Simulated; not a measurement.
LaZn (slab)

Input

```
crystal:
  lattice:
    - [3.6891764175, 0.0, 0.0]
    - [0.0, 5.2172833236, 0.0]
    - [0.0, 0.0, 22.8259249854]
  atoms:
    - { symbol: La, position: [0.0, 0.5, 0.3285737601] }
    - { symbol: Zn, position: [0.5, 0.0, 0.3285737601] }
    - { symbol: La, position: [0.0, 0.0, 0.44285792] }
    - { symbol: Zn, position: [0.5, 0.5, 0.44285792] }
    - { symbol: La, position: [0.0, 0.5, 0.55714208] }
    - { symbol: Zn, position: [0.5, 0.0, 0.55714208] }
    - { symbol: La, position: [0.0, 0.0, 0.6714262399] }
    - { symbol: Zn, position: [0.5, 0.5, 0.6714262399] }
basis:
  ecutwfc: 420
kpoints:
  mp_grid: { grid: [9, 7, 1] }
hamiltonian:
  xc: pbesol
scf:
  occupations: { method: gaussian, width: 0.1 }
output:
  forces: true
  eigenvalues: true
  write_density: true
  write_potential: true
  elf: true
  volumetric_format: npy
efield:
  axis: 3
  dipole_correction: true
  ramp_width: 0.04
```

Launched as:

```sh
dft run input.yaml --threads 2 --pin off --max-ram 5632MiB --backend cpu --events-out ev --progress --plain --runs-dir out
```

Built by placing these elements on a known structure type.

Computed with an electronic-structure code, DFT PBEsol, scalar-relativistic, plane waves, PAW.

**Predict the valence pseudo-density and electron localisation function between the atoms.**

La–Zn (3.19 Å): ρ at the midpoint is about 0.15 e/Å³; the ELF is about 0.15 at the midpoint: no shared electron pair shows on this line.

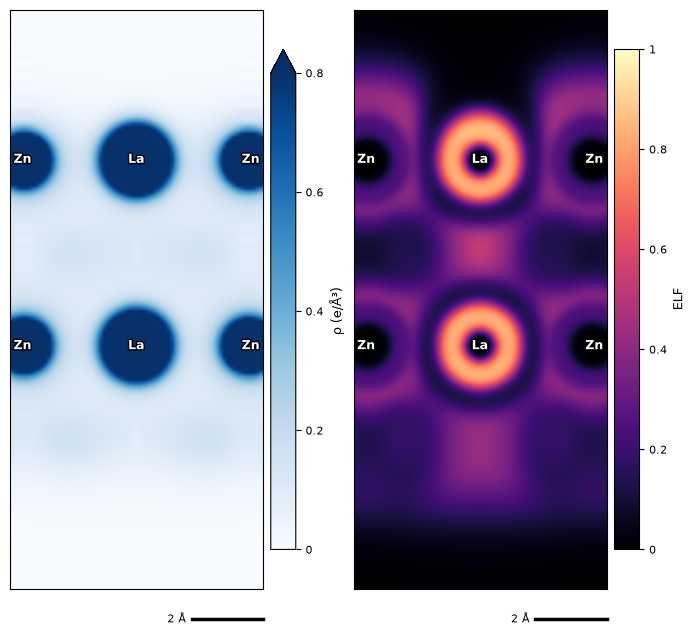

Computed valence pseudo-density and electron localisation function on the (110) plane of the calculation cell, a cut from vacuum to vacuum, in this order. 

The density is the valence pseudo-density of a PAW calculation; it isn't the true density close to the nuclei.

Timing: the PBEsol single point behind this (8 atoms in its input) took 47 s of wall time on 2 threads of Arm Neoverse V2, with a peak memory of 0.82 GiB. The host was shared, and the program was a development build.
